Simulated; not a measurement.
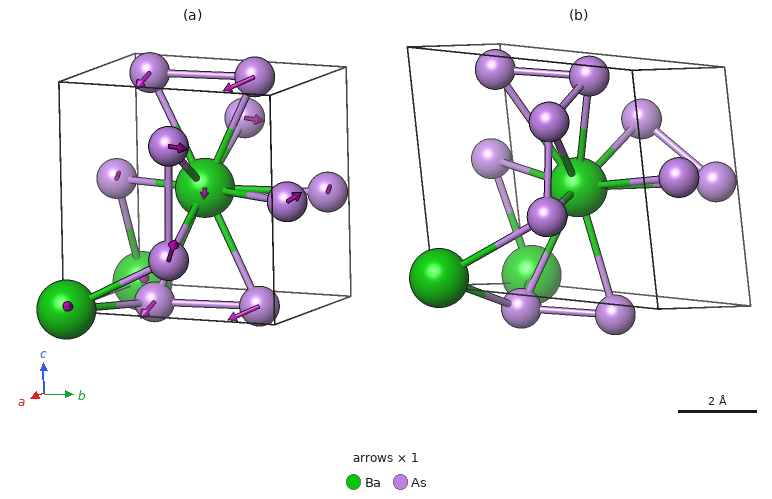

The structure of crystalline BaAs3 (built on the A15_223 type) (coarse preliminary run) before (left) and after (right) a relaxation, at one scale. The purple arrows give the displacements (the part carried along by the change of the cell is left out), at their true length.

The picture is a ball-and-stick view of the cell of the calculation, seen slightly off an axis.

Case: A15 type (Pm-3n, No. 223); cell x1, atoms moved at random (sigma 0.05 Å) and cell strained at random (1.5 %), then relaxed without symmetry.

All numbers below come from DFT PBE, scalar-relativistic, plane waves, PAW. (plane-wave cutoff 420 eV; k-point mesh 4 × 4 × 4; occupations gaussian; smearing width 0.1 eV; no spin polarisation; cell and atoms relaxed; force threshold 0.015 eV/Å; at most 120 steps)

**What changed between the two?**

The run was cut off at its time limit before it had confirmed the relaxation, so the last structure need not be the relaxed one. Over 17 geometry steps the energy falls by 530 meV per atom. The largest force component goes from 0.67 to 0.099 eV/Å. Pressure: 0.06 GPa at the start and −0.18 GPa at the end. An As atom moves most relative to the cell: 1.08 Å roughly along [−3 −1 0]. By element the largest moves are As 1.08 Å, Ba 0.50 Å. The volume changes by +16.0 %, with a 5.841 → 6.331 Å (+8.4 %), b 5.860 → 6.146 Å (+4.9 %), c 6.065 → 6.491 Å (+7.0 %), α 90.7° → 96.3°, β 86.6° → 73.5°, γ 89.1° → 94.8°. Near-neighbour distances that change, for instance: As–As 3.668 → 2.485 Å, As–As 3.023 → 4.122 Å, As–As 3.566 → 2.491 Å, As–As 3.477 → 2.435 Å. Bond angles that change, for instance: Ba–As–As 114.5° → 148.9°, Ba–As–As 64.8° → 95.7°, Ba–As–Ba 126.6° → 155.2°. The space group stays P1 (No. 1). Cost: 20 min on 1 thread of Intel(R) Xeon(R) Platinum 8259CL CPU @ 2.50GHz (Skylake/Cascade Lake), with other jobs on the host, peak memory 0.84 GiB.
